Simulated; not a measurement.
System: LaFeAsO.

```cif
data_structure
_symmetry_space_group_name_H-M 'P 1'
_symmetry_Int_Tables_number 1
_cell_length_a 5.6814
_cell_length_b 5.6814
_cell_length_c 8.6390
_cell_angle_alpha 90.000
_cell_angle_beta 90.000
_cell_angle_gamma 90.000
_cell_volume 278.86
loop_
_atom_site_label
_atom_site_type_symbol
_atom_site_fract_x
_atom_site_fract_y
_atom_site_fract_z
_atom_site_occupancy
La1 La 0.75000 0.25000 0.14501 1
La2 La 0.25000 0.75000 0.14501 1
La3 La 0.75000 0.75000 0.85499 1
La4 La 0.25000 0.25000 0.85499 1
Fe1 Fe 0.00000 0.00000 0.50000 1
Fe2 Fe 0.50000 0.50000 0.50000 1
Fe3 Fe 0.00000 0.50000 0.50000 1
Fe4 Fe 0.50000 0.00000 0.50000 1
O1 O 0.50000 0.50000 0.00000 1
O2 O 0.00000 0.00000 0.00000 1
O3 O 0.00000 0.50000 0.00000 1
O4 O 0.50000 0.00000 0.00000 1
As1 As 0.75000 0.25000 0.63831 1
As2 As 0.25000 0.75000 0.63831 1
As3 As 0.25000 0.25000 0.36169 1
As4 As 0.75000 0.75000 0.36169 1
```

Space group P4/nmm; a generated structure, not necessarily the stable one; computed without spin polarisation.

The calculation used DFT PBE, scalar-relativistic, plane waves, PAW.

### What can the converged valence pseudo-density and electron localisation function tell about the bonding?

Fe–As (2.34 Å): the density is about 0.54 e/Å³ at the midpoint; the ELF is about 0.45 at the midpoint.
La–O (2.37 Å): ρ at the midpoint is about 0.51 e/Å³; the ELF is about 0.30 at the midpoint (no shared electron pair shows on this line).

### Metal or insulator at this level of theory?

It has no gap at the Fermi level in this calculation; for some compounds with open d or f shells that is a failure of the functional, or of the magnetic order tried, and not a property.

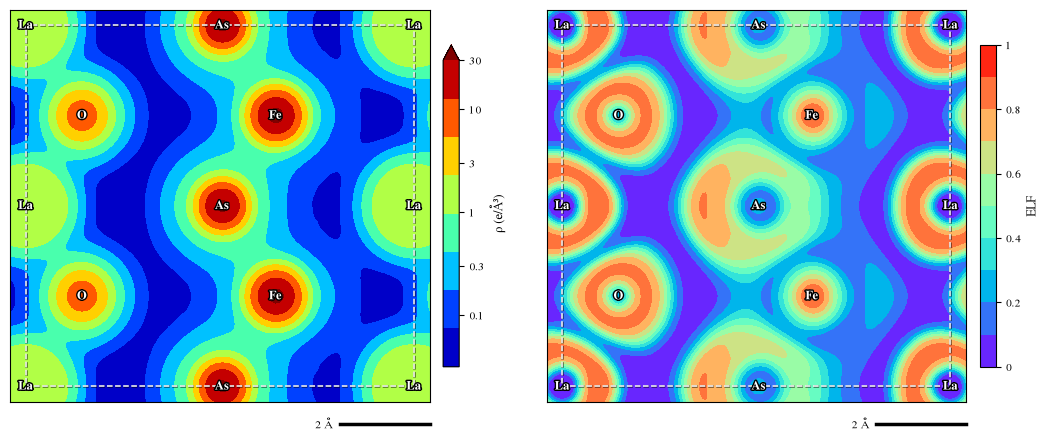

Computed valence pseudo-density and electron localisation function on the (11̄0) plane of the calculation cell, in this order. 

In a PAW calculation such maps are meaningful between the atoms, not at the nuclei.

Timing: the PBE single point behind this (16 atoms in its input) took 3.4 s (wall time) on 8 threads of Arm Neoverse V1, with a peak memory of 1.2 GiB. Command: `dft run input.yaml --threads 8 --pin off --max-ram 14336MiB --backend cpu --events-out ev --progress --plain --runs-dir out`. The host was shared with other jobs. The program was a development build.
